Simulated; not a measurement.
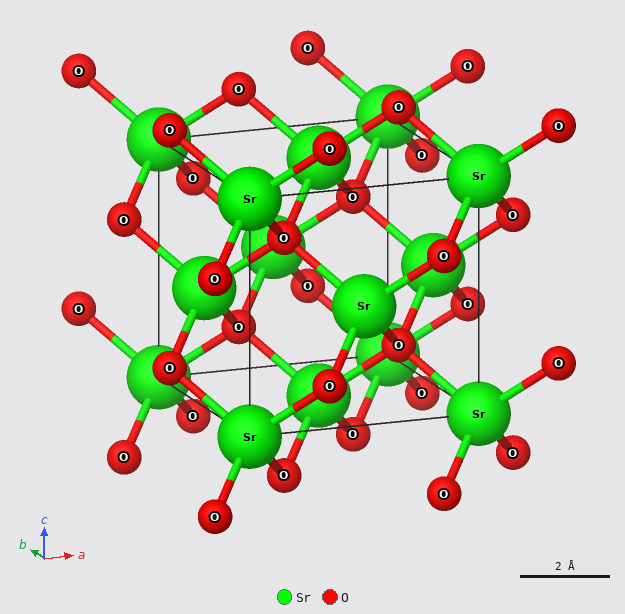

An orthographic ball-and-stick view of the structure, slightly off an axis. The edges of the drawn cell (a repeat of the simulation cell) are marked. Atoms of adjacent cells appear where they bond to atoms in the box.

SrO, a = 5.557 Å, b = 5.631 Å, c = 5.557 Å, α = 90.00°, β = 90.00°, γ = 90.00°. Strictly the space group is I-4m2 (No. 119, within 0.01 Å). It is a distorted form of a face-centred cubic structure, space group F-43m (No. 216) within 0.25 Å: zinc blende (sphalerite type). The cell started as a structure type filled with these elements by a generator (whether the compound takes this form wasn't checked). The cell was then strained or its atoms displaced on purpose. It went into a calculation with the program.

This one geometry was computed with an electronic-structure code (DFT, plane waves, PAW) at three levels of theory: r2SCAN, HSE06 and PBE. It was relaxed with r2SCAN and then strained.

How does the band gap change with the level of theory?

Answer. PBE: a gap of 2.52 eV, indirect; r2SCAN: a gap of 2.89 eV, indirect; HSE06: a gap of 3.85 eV, indirect.

Collect the results in a table.

Answer.
| level | cutoff (eV) | k-mesh of the run's cell | gap (eV) | pressure (GPa) |
| --- | --- | --- | --- | --- |
| r2SCAN | 500 | 8×8×8 | 2.89 | 0.1 |
| HSE06 | 420 | 6×6×6 | 3.85 | -0.2 |
| PBE | 420 | 8×8×8 | 2.52 | 1.1 |

Gaps are taken on the k-mesh or band path of each run.

Wall times with 2 atoms in the input: PBE single point, 5.4 s; r2SCAN single point, 11 s; HSE06 single point, 1.9 min. They ran on 2 threads (processor not recorded). Launch command: `dft run input.yaml --threads 2 --pin off --max-ram 2211MiB --backend cpu --events-out ev --progress --plain --runs-dir out`. The times give a sense of scale, and aren't a controlled comparison. The program was a development build.
